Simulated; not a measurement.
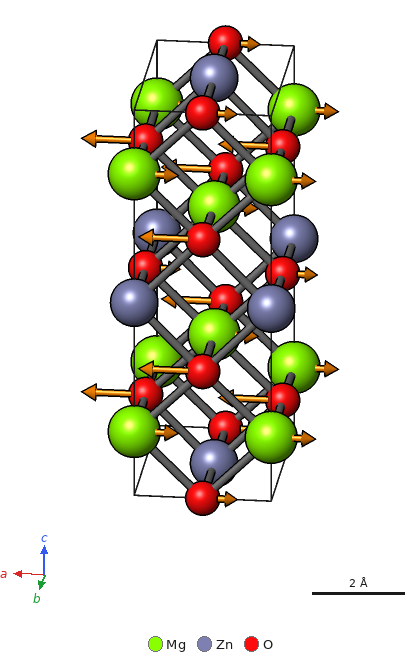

One vibrational mode of crystalline Mg$_{2}$ZnO$_{3}$ (a generated structure) at the zone centre. The orange arrows are the displacements of the atoms (eigenvector over the root of the mass), of arbitrary overall length and sign. Style: ball-and-stick. Shown: the conventional cell (2 times the calculation's cell), from a free direction. Lengths and directions refer to the drawn axes.

These are results of an electronic-structure code, DFT PBE, scalar-relativistic, plane waves, PAW, not measurements. Settings: plane-wave cutoff 420 eV; k-point mesh 10 × 10 × 10; occupations fixed; no spin polarisation.

Frequencies are those without the non-analytic (LO–TO) term.

**Give the symmetry, activity and frequency of this mode.**

This is the B₃u mode at 333 cm⁻¹, optical level 5 of 15, counted from below, infrared-active by symmetry. The Zn atoms hardly move; the O (4j) sublattice moves against the Mg and O (2b) sublattices, along a; the kinetic energy is shared as O 76 %, Mg 24 %. Its infrared intensity is 16 (D/Å)²/amu.

Timing: the PBE phonon run behind this took 33 min on one thread of Intel Xeon 6975P-C (Granite Rapids), with a peak memory of 2.3 GiB. Launch command: `dft run input.yaml --threads 1 --pin off --max-ram 2560MiB --backend cpu --events-out ev --progress --plain --runs-dir out`. The host was shared, and the program was a development build.
